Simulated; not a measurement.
System: antifluorite-type Na$_{2}$Se, space group Fm-3m, 3 atoms in the primitive cell, relaxed with r2SCAN; cubic a = 6.782 Å. Starting point: PBE, built-in PAW set, no spin polarisation, no spin-orbit coupling, 4×4×4 k mesh, 420 eV cutoff, fixed occupations. Many-body step: G0W0 with empty bands 126, screening cutoff 80 eV and frequency treatment contour deformation.

In PBE the smallest gap over these k points is 2.09 eV, with direct gaps of 2.09 eV at Γ, 4.02 eV at X and 4.34 eV at L.

What does G0W0 give?

Answer. Over the k points that were corrected, the smallest gap goes from 2.09 eV in PBE (direct at Γ) to 3.48 eV in G0W0 (direct at Γ), a change of +1.39 eV (+66 %). Counted from the valence top, the lowest empty level moves by +1.39 eV at Γ, +1.22 eV at X and +1.55 eV at L; over the 7 points that were corrected the shifts run from +1.22 to +1.55 eV: a spread of 0.33 eV on a mean of 1.41 eV, so one scissor shift describes this level only roughly. The quasiparticle weight (renormalisation factor) lies between 0.74 and 0.80 for the top filled and first empty levels.

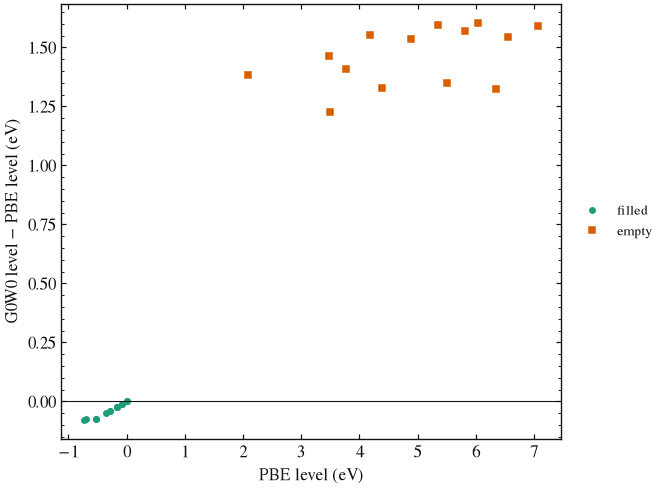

Change of each level from PBE to G0W0 against its PBE energy, both sets counted from their own valence top.

| k point | PBE direct gap (eV) | G0W0 direct gap (eV) |
| --- | --- | --- |
| Γ | 2.09 | 3.48 |
| X | 4.02 | 5.32 |
| L | 4.34 | 5.92 |

Spin-orbit coupling is left out, which matters for Se. The k mesh is thin for GW. The cell was built by a generator and needn't be a form met in nature. Bands, cutoffs and mesh are finite, so these values aren't at the basis limit.

Run time: the run behind this (3 atoms in its input) needed 5.2 s of wall time on 2 threads of AMD EPYC 9R45 (Zen 5), with a peak memory of 0.44 GiB. The command was `dft run input.yaml --threads 2 --pin off --max-ram 3686MiB --backend cpu --events-out ev --progress --plain --runs-dir out`. The host was shared, and the program was a development build.
